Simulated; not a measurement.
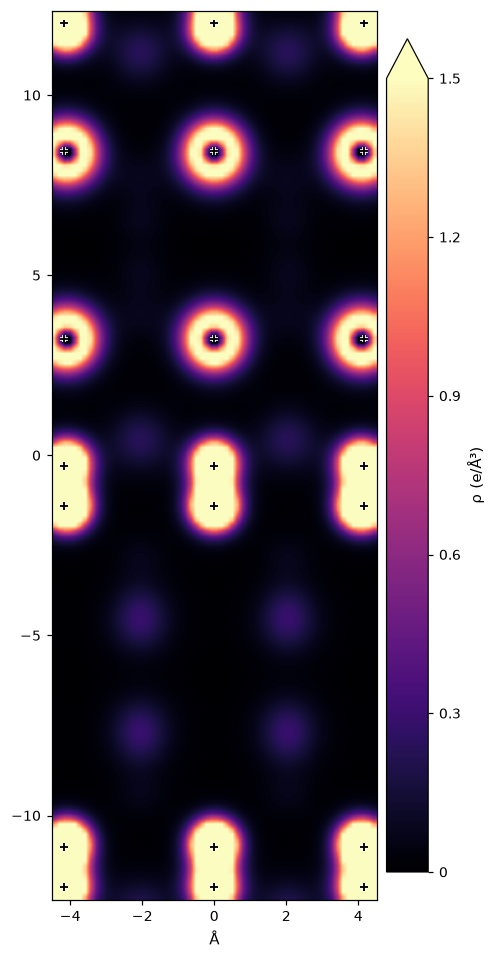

The valence charge density (pseudo) on a plane through atoms (crosses mark nuclei in the plane).

Computed with DFT, r2SCAN+rVV10, plane waves, PAW.

Candidates:
A. NClO, a = 4.16 Å, b = 4.16 Å, c = 23.98 Å, α = 90.00°, β = 90.00°, γ = 120.00°. Space group R-3m; a cell that goes back to a database of computed crystals (as listed there, or changed since), not necessarily the ambient phase; started from the YOF-166 prototype, which need not be the ambient phase.
B. RbH2N, a = 3.01 Å, b = 3.01 Å, c = 14.39 Å, α = 90.00°, β = 90.00°, γ = 120.00°. Space group R-3m; a cell that goes back to a database of computed crystals (as listed there, or changed since), not necessarily the ambient phase; started from the SnTe2Pb-166 prototype, which need not be the ambient phase.

Which system is this?

Candidate A: NClO on the (100) plane of the conventional cell, which holds N, Cl and O. N–O (1.11 Å): ρ is about 4.6 e/Å³ halfway.

Wall-clock times: r2SCAN+rVV10 single point (4 atoms), 8.5 s; r2SCAN+rVV10 relaxation (6 atoms), 3.9 min. They ran on 2 threads of Arm Neoverse V2. This isn't a like-for-like benchmark. The hosts were shared, so the times are rough. The program was a development build.
